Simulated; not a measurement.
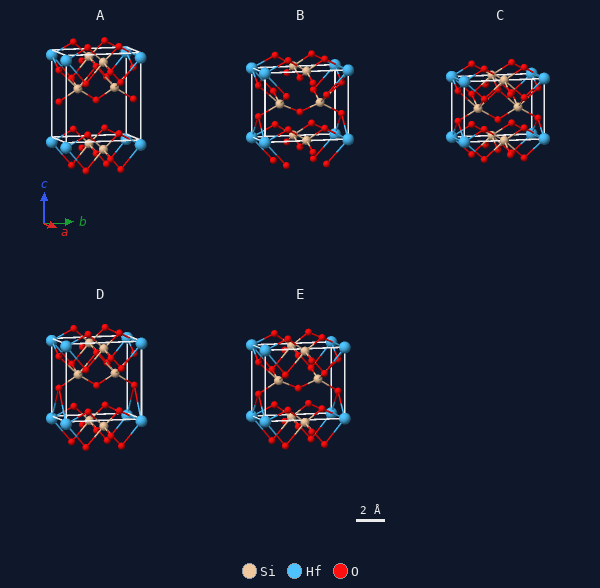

5 geometries from one relaxation of a crystal of HfSi3O8 (built on the tetragonal host type), in shuffled order. The picture is a ball-and-stick view of the cell of the calculation, seen slightly off an axis.

Level of theory: DFT, PBE, plane waves, PAW. (plane-wave cutoff 420 eV; k-point mesh 8 × 4 × 6; occupations fermi dirac; smearing width 0.02 eV; no spin polarisation; cell and atoms relaxed; force threshold 0.005 eV/Å)

Question: Put them in the order of the run, from the start to the converged end.

Answer: C, B, E, D, A. They are steps 0, 3, 9, 19, 52, at +986 meV per atom, +169 meV per atom, +128 meV per atom, +22.7 meV per atom relative to the last. The energy falls by 986 meV per atom in 43 accepted moves (52 points after the start). The largest force component goes from 9.1 to 0.0016 eV/Å. Pressure: 98.08 GPa at the start and 0.01 GPa at the end. The line search rejected the trial steps at points 8, 12 of the run, counted from 0. At 7 points the geometry stayed and the basis and grid were re-selected for the new cell (energy shift of 70.5 meV per atom at most each time). The largest move relative to the cell is that of an O atom, 0.89 Å along +c. By element the largest moves are O 0.89 Å, Si 0.60 Å, Hf 0.38 Å. The volume changes by +54.1 %, with a 3.092 → 3.538 Å (+14.4 %), b 6.184 → 5.766 Å (−6.8 %), c 4.495 → 6.491 Å (+44.4 %). Some distances before and after: O–Si 2.060 → 3.885 Å, O–Si 2.060 → 3.681 Å, Hf–O 2.060 → 3.665 Å, Hf–Hf 3.092 → 3.538 Å. Near contacts open: Hf–O (2.06 → 3.66 Å). Bond angles that change, for instance: O–Si–O 120.3° → 94.1°, O–Si–O 120.3° → 146.2°, Si–O–Si 120.3° → 146.2°. The space group stays Pmm2 (No. 25). Cost: 4.4 min on 1 × NVIDIA H100 80GB HBM3 with 2 threads of AMD EPYC 7R13 Processor (Zen 3) (shared host), peak memory 1.1 GiB.
